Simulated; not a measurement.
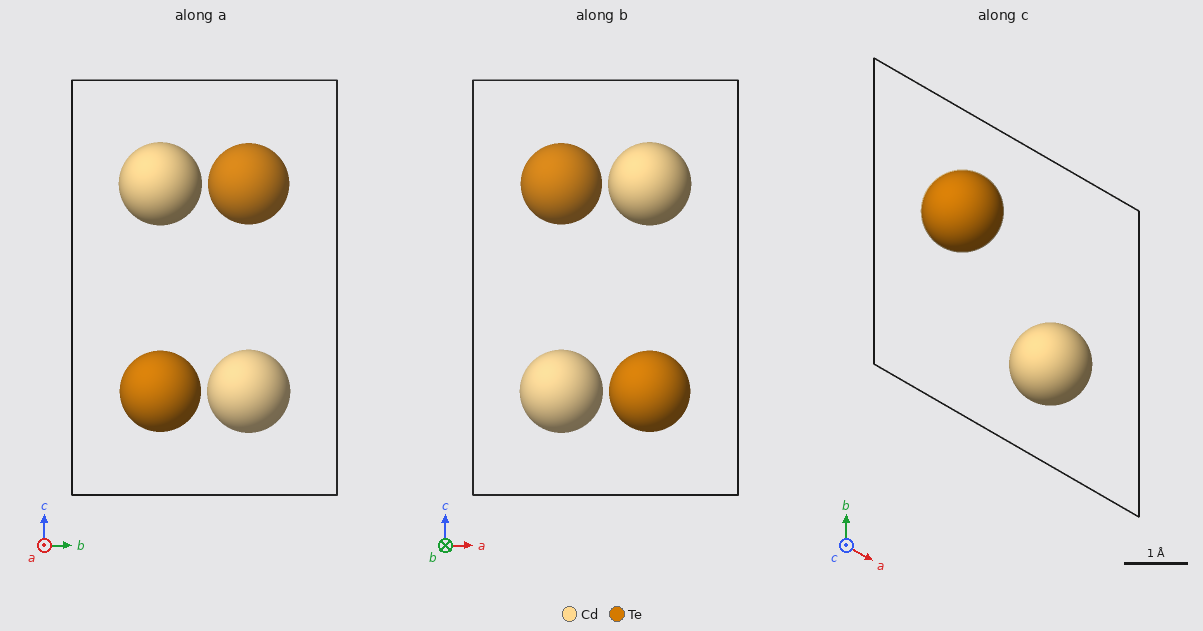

Structure drawing (spheres-only), viewed along the a axis, along the b axis and along the c axis. Atoms at the boundary of the conventional unit cell (the box) are drawn once for each face, edge or corner they touch.

Lattice parameters: a = 4.884 Å, b = 4.884 Å, c = 6.625 Å, α = 90.00°, β = 90.00°, γ = 120.00°.

Set out the cell and atoms as a table of Wyckoff sites.

Space group P6_3/mmc (No. 194).
```tsv
atom	site	x	y	z
Cd	2c	0.3333	0.6667	0.2500
Te	2d	0.6667	0.3333	0.2500
```

The structure comes from a structure type filled with these elements by a generator (whether the compound takes this form wasn't checked). Earlier steps of the study may have refined or changed the cell and positions. The program was used for an electronic-structure calculation on it.

PAW datasets: the set soft_1.

Timing: the HSE06 single point behind this (4 atoms in its input) took 63 s of wall time on 4 threads of Arm Neoverse N1, with a peak memory of 2.4 GiB. The host was shared, and the program was a development build.
